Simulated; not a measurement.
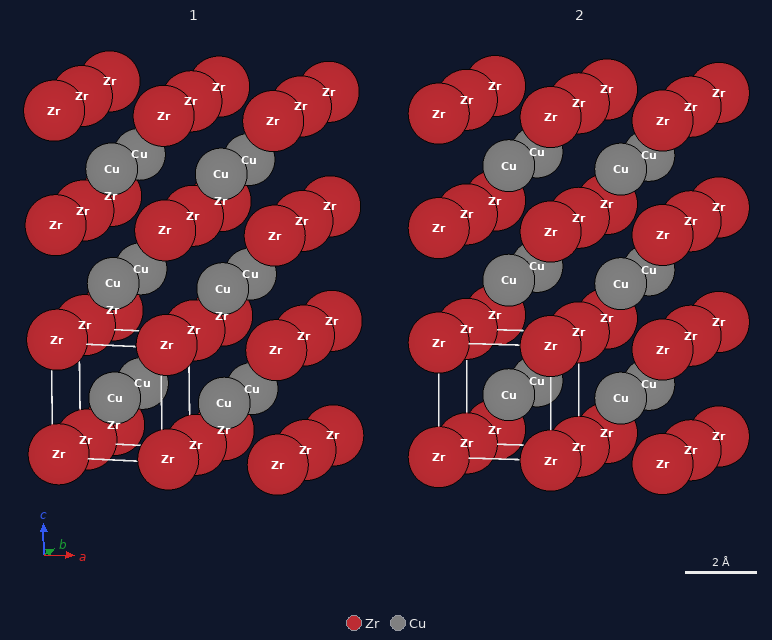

Two geometries of crystalline ZrCu (built on the CsCl type): one is the relaxed structure, the other was perturbed away from it. Style: spheres-only. Shown: the cell of the calculation, repeated 2 × 2 × 3 with one cell outlined, slightly off an axis.

All numbers below come from an electronic-structure code, DFT r2SCAN, scalar-relativistic, plane waves, PAW. Settings: plane-wave cutoff 500 eV; k-point mesh 10 × 10 × 10; occupations gaussian; smearing width 0.05 eV; no spin polarisation.

Which one is perturbed?

Structure 1 is the perturbed one. The cell is strained by +2.1 % along [1 −2 −1], +0.3 % roughly along [1 1 −2], −2.8 % roughly along [2 0 1] (volume −0.5 %) and atoms are displaced by 0.19 Å relative to the cell: Cu 0.19 Å roughly along [−2 −1 −1], Zr 0.19 Å roughly along [2 1 1]. No relaxation follows. The energy rises by 146 meV per atom. The pressure goes from 0.0 to 5.3 GPa. The principal stresses (compression positive) are 10.9 GPa along [3 2 3], 4.1 GPa along [0 3 −2], 0.8 GPa along [3 −1 −2]. The largest forces, 1.7 eV/Å, act on Zr and Cu; on the Cu atom it points roughly along [2 1 1]. The forces point straight back along the displacements (cosine −0.99). Near-neighbour distances before and after: Cu–Zr 2.818 → 2.451 to 3.122 Å. The space group (tolerance 0.01 Å) goes from Pm-3m (No. 221) to P1 (No. 1).

Timing: of two timed runs behind this (r2SCAN single point; inputs of 2 atoms), the shorter needed 2.6 s of wall time and the longer 36 s, on 2 threads of Arm Neoverse V2. Launch command: `dft run input.yaml --threads 2 --pin off --max-ram 2662MiB --backend cpu --events-out ev --progress --plain --runs-dir out`. The hosts were shared, and the program was a development build.
